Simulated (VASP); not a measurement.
BeTe (2 atoms in the cell), run with VASP.

INCAR
```
SIGMA = 0.020000
EDIFF = 1.00e-07
GGA = PE
PREC = Accurate
IBRION = -1
ISIF = 2
ISMEAR = -1
NBANDS = 11
NSW = 0
LASPH = .TRUE.
LCHARG = .FALSE.
LWAVE = .FALSE.
LREAL = .FALSE.
NELM = 72
ENCUT = 45
```

KPOINTS
```
KPOINTS created by Atomic Simulation Environment
0
Gamma
8 8 8
0 0 0
```

POSCAR
```
Be Te
 1.0000000000000000
     0.0000000000000000    2.8286236223999999    2.8851960947999999
     2.8286236223999999    0.0000000000000000    2.8851960947999999
     2.8286236223999999    2.8286236223999999    0.0000000000000000
 Be  Te
   1   1
Cartesian
  0.0000000000000000  0.0000000000000000  0.0000000000000000
  1.4143118111999997  1.4143118111999997  1.4425980474000000
```

What does the convergence history look like?

Answer. It converged, after 15 steps. The energy change comes down, with one marked jump up, by about 9 orders of magnitude, at step 6. The jump at step 6 comes where the charge density, held fixed for the first 5 steps, starts to be updated. The input holds a fault (cutoff far too low). The SCF closed all the same, which doesn't make the results meaningful for the real system.

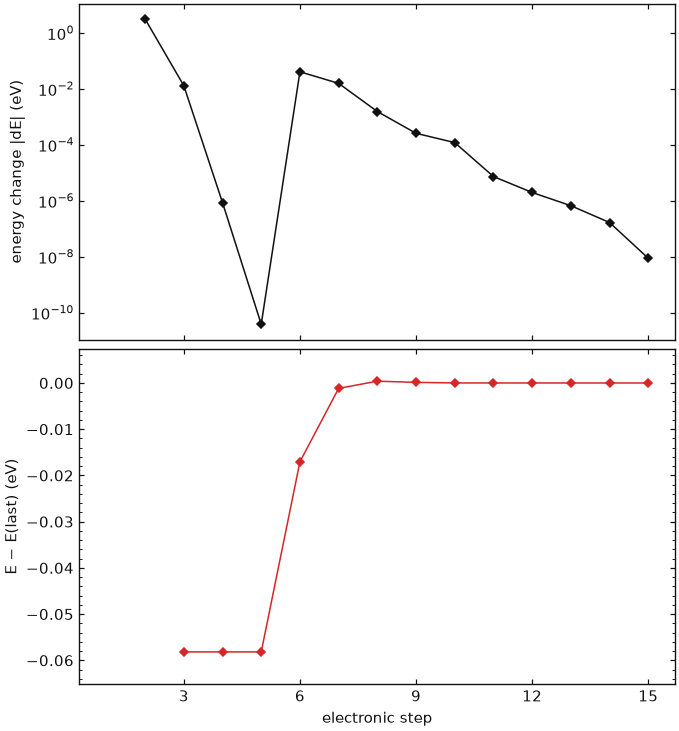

Electronic steps of a calculation: energy change |dE|, free energy less its last value. The first two energies lie far off the scale and aren't drawn.

The VASP run behind this (2 atoms in its input) took 2.9 s of wall time on one MPI rank of Intel Xeon Platinum 8488C. The command was `mpirun -np 1 vasp_std`. The host was shared, so the time is rough.
